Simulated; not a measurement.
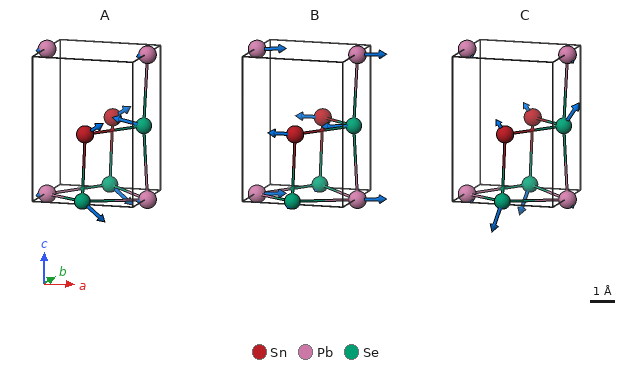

Three optical modes of solid SnPbSe₂ (a generated structure) at the zone centre, in no order. Displacements are drawn as blue arrows; their common scale and sign are arbitrary. A ball-and-stick model of the cell of the calculation, seen slightly off an axis.

The calculation used DFT PBE, scalar-relativistic, plane waves, PAW. (plane-wave cutoff 420 eV; k-point mesh 8 × 8 × 6; occupations gaussian; smearing width 0.01 eV; no spin polarisation)

Frequencies are those without the non-analytic (LO–TO) term.

**Order them from the lowest to the highest frequency (imaginary ones first).**

B (38 cm⁻¹), A (75 cm⁻¹), C (90 cm⁻¹). B, A′: The kinetic energy is shared as Pb 50 %, Se 26 %, Sn 24 %. A, A′: The kinetic energy is shared as Se 76 %, Sn 21 %, Pb 3 %. C, A′: It stretches the shortest Se–Sn bonds (2.87 Å); the kinetic energy is shared as Se 86 %, Sn 12 %, Pb 2 %.

Timing: the PBE phonon run behind this took 21 min (wall time) on one thread of Intel Xeon 6975P-C (Granite Rapids), with a peak memory of 1.7 GiB. The host was shared, and the program was a development build.
